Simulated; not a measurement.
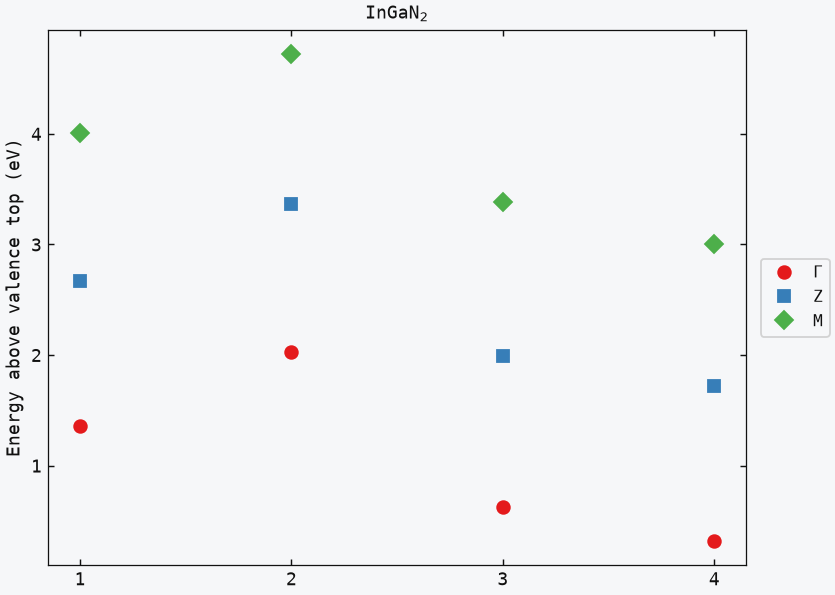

Lowest conduction level at each named k point, counted from the valence-band top at Γ, by several methods on one cell of InGaN$_{2}$ (ordered alloy on zincblende lattice), space group P-4m2 (No. 115), 8 atoms in the cell, relaxed with r2SCAN; a = 3.342 Å, c = 9.569 Å (tetragonal axes). All runs are without spin-orbit coupling and carry no moments. The cell is at 5 GPa in PBE.

Question: Which column is which method? They are HSE06, r2SCAN, PBE0 and PBE.

Answer: 1 is HSE06; 2 is PBE0; 3 is r2SCAN; 4 is PBE.

```csv
method,program,Γ (eV),Z (eV),M (eV)
PBE,unnamed code,0.32,1.72,3.00
r2SCAN,unnamed code,0.63,1.99,3.38
HSE06,unnamed code,1.36,2.67,4.01
PBE0,unnamed code,2.03,3.37,4.72
```

Question: Does PBE0 shift these levels rigidly from PBE?

Answer: The shifts are +1.71 eV at Γ, +1.65 eV at Z and +1.72 eV at M, and at points that aren't plotted +1.97 eV (X), +1.98 eV (R) and +1.76 eV (A): over the named points that both runs hold, a spread of 0.33 eV on a mean of 1.80 eV, so one shift describes them only roughly.

Settings. PBE: built-in PAW set, 8×8×4 k mesh, 420 eV cutoff, Fermi-Dirac smearing of 0.02 eV. r2SCAN: built-in PAW set, 8×8×4 k mesh, 500 eV cutoff, fixed occupations. HSE06: built-in PAW set, 4×4×2 k mesh, 420 eV cutoff, fixed occupations. PBE0: built-in PAW set, 4×4×2 k mesh, 420 eV cutoff, fixed occupations.

The cell was built by a generator and needn't be a form met in nature. r2SCAN, HSE06 and PBE0: the PAW data sets were made with another functional. LDA, GGA and most meta-GGA functionals understate gaps. HSE06 and PBE0: the k mesh is coarse, so the values aren't converged, least of all with exact exchange.

Wall times with 8 atoms in the input: PBE band structure, 20 s; r2SCAN single point, 36 s; HSE06 single point, 4.3 min; PBE0 single point, 4.3 min. They ran on 4 threads of Intel Xeon at 2.5 GHz (Skylake/Cascade Lake). Launch command: `dft run input.yaml --threads 4 --pin off --max-ram 6451MiB --backend cpu --events-out ev --progress --plain --runs-dir out`. Each time covers all that its run computed. The hosts were shared, so the times are rough. The program was a development build.
